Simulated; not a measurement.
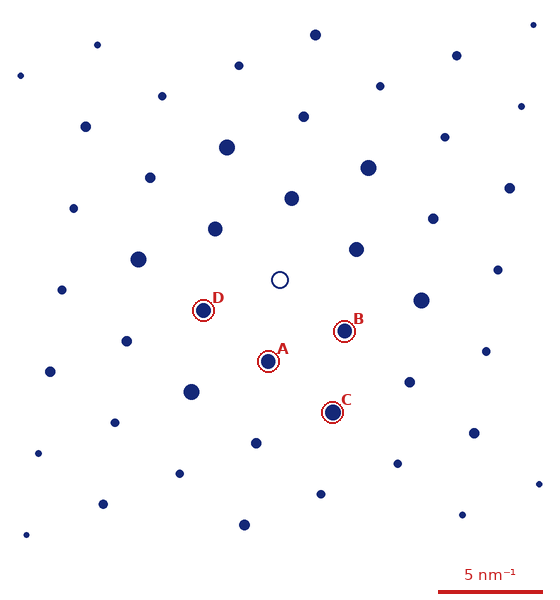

Computed electron diffraction pattern, 300 kV, single scattering only, B = 0.8 Å². The zone axis points towards the electron source and the pattern is seen from the source side.

Ta, space group P6_3/mmc (No. 194), a = 2.90 Å, c = 5.13 Å (hexagonal axes). Structure: the input geometry of an electronic-structure calculation (not necessarily at equilibrium); the starting structure was generated, so it need not be a known form of this composition.

```
Ta
1.0
     2.90357    0.00000    0.00000
    -1.45178    2.51456    0.00000
     0.00000    0.00000    5.12993
Ta
2
Cartesian
  0.0000 1.6764 3.8475
  1.4518 0.8382 1.2825
```

Spot A is indexed -1 0 0 and spot B 0 -1 0.

Index the other marked spots.

Answer. C = A + B = -1 -1 0 (d = 1.452 Å). D = A − B = -1 1 0 (d = 2.515 Å).

Give [uvw].

Answer. The cross product of A and B is parallel to [001]; every spot obeys hu + kv + lw = 0.

What are the spacings of A and B and the angle between them?

Answer. d(A) = 2.515 Å, d(B) = 2.515 Å, and the angle is 60.0°.

The PBE single point behind this (2 atoms in its input) needed 15 s on 2 threads (processor not recorded). The program was a development build.
